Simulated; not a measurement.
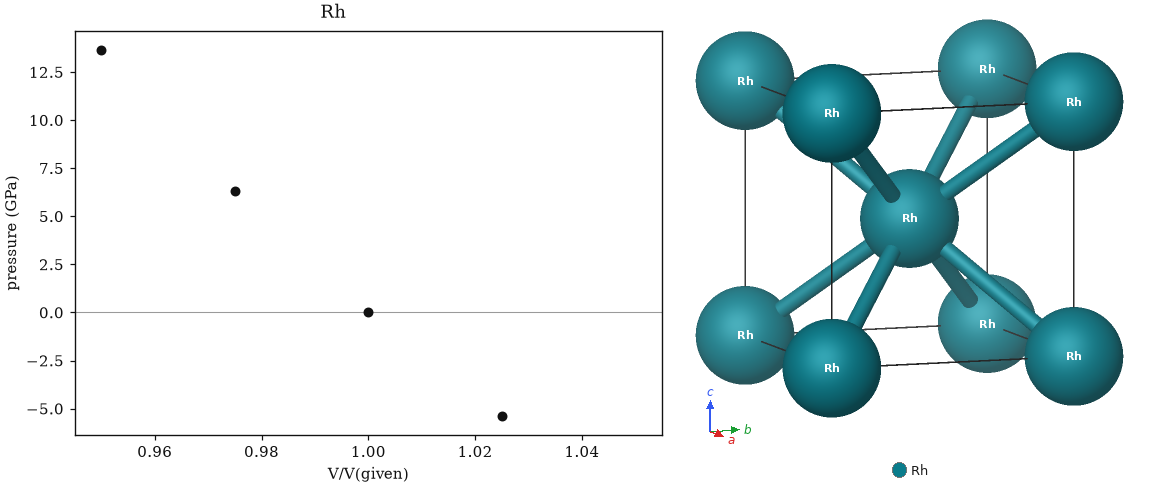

The picture above shows the pressure against V/V(given) for Rh, space group Im-3m (No. 229). The conventional cell is drawn beside the plot.

Cell as given: a = 2.659 Å, b = 2.659 Å, c = 2.659 Å, α = 109.47°, β = 109.47°, γ = 109.47°; 1 atom.

How it was computed, with an electronic-structure code: periodic Kohn-Sham DFT of a crystal at fixed atoms, scaled to the stated factor times the given cell; pressure positive in compression. Level: PBE.

| setting | value |
| --- | --- |
| method | frozen-core PAW |
| relativity | scalar |
| k mesh | 16×16×16 |
| occupations | Fermi–Dirac |
| smearing width | 0.05 eV |
| wave cutoff | 420 eV |
| PAW set | soft_2 |

V(given) is 14.47 Å³/atom.

The point at V/V(given) 1.050 is left out of the plot. What does the calculation give there?

| V/V(given) | pressure (GPa) |
| --- | --- |
| 1.050 | −10.0 |

Cost: 5 timed runs behind this needed 2.5 to 10 s of wall time each (median 2.5 s), on one thread of Arm Neoverse V1. The hosts were shared, and the program was a development build.
